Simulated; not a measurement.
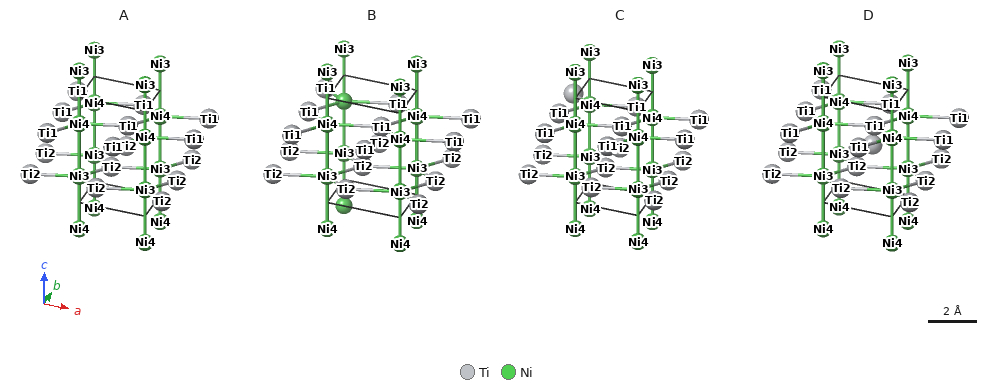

4 geometries from one relaxation of solid TiNi (a generated structure, set up in P6_3/mmc) (coarse preliminary run), in shuffled order. Style: ball-and-stick. Shown: the cell of the calculation, slightly off an axis.

These are results of DFT PBE, scalar-relativistic, plane waves, PAW, not measurements. Set-up: plane-wave cutoff 420 eV; k-point mesh 6 × 6 × 4; occupations gaussian; smearing width 0.1 eV; collinear spin; cell and atoms relaxed; force threshold 0.04 eV/Å; at most 70 steps.

Question: Put them in the order of the run, from the start to the converged end.

Answer: C, A, D, B. They are steps 0, 1, 2, 9, at +1011 meV per atom, +422 meV per atom, +123 meV per atom relative to the last. The atoms keep their places relative to the cell (all moves are under 0.005 Å). The volume changes by +34.9 %, with a = b 3.448 → 4.000 Å (+16.0 %), c 4.515 → 4.525 Å (+0.2 %). Near-neighbour distances that change, for instance: Ti1–Ni4 1.991 → 2.310 Å, Ti1–Ti2 3.010 → 3.233 Å, Ni3–Ni4 2.257 → 2.263 Å. The space group stays P6_3/mmc (No. 194). The energy falls by 1011 meV per atom in 7 accepted moves (9 points after the start). All forces vanish by symmetry, so only the cell relaxes. The pressure goes from 77.98 to 0.01 GPa. The SCF was repeated twice at an unchanged geometry on a basis and grid sized afresh for the cell, which shifted the energy by 31.5 meV per atom at most. The program noted that the starting moments weren't kept.

The PBE cell relaxation behind this (4 atoms in its input) took 45 s of wall time on one thread of Arm Neoverse V2, with a peak memory of 0.4 GiB. Launch command: `dft run input.yaml --threads 1 --pin off --max-ram 2560MiB --backend cpu --events-out ev --progress --plain --runs-dir out`. The host was shared, so the time is rough. The program was a development build.
